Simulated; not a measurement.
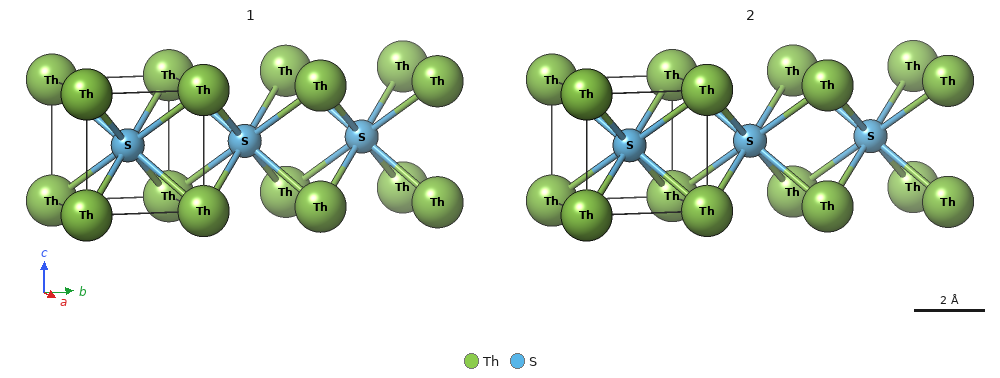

Two geometries of solid ThS (built on the CsCl type): one is the relaxed structure, the other was perturbed away from it. The picture is a ball-and-stick view of the cell of the calculation, repeated 1 × 3 × 1 with one cell outlined, seen slightly off an axis.

These are results of DFT PBE, scalar-relativistic, plane waves, PAW, not measurements. Set-up: plane-wave cutoff 420 eV; k-point mesh 10 × 10 × 10; occupations gaussian; smearing width 0.05 eV; no spin polarisation.

**Which one is perturbed?**

Structure 2 is the perturbed one. The cell is strained by +3.0 % along b and none across it (volume +3.0 %), the atoms keeping their fractional coordinates. No relaxation follows. Some distances before and after: S–Th 3.062 → 3.092 Å. The space group (tolerance 0.01 Å) goes from Pm-3m (No. 221) to P4/mmm (No. 123). Energy change: +13.7 meV per atom. Pressure: 0.0 GPa before, −2.9 GPa after. The principal stresses (compression positive) are −6.3 GPa along b and −1.2 GPa across it. All forces vanish by symmetry.

Wall-clock times with 2 atoms in the input: PBE single point, 9.7 s; PBE elastic-constant run, 51 s. They ran on 2 threads (processor not recorded). Launch command: `dft run input.yaml --threads 2 --pin off --max-ram 2662MiB --backend cpu --events-out ev --progress --plain --runs-dir out`. Each time covers all that its run computed. The program was a development build.
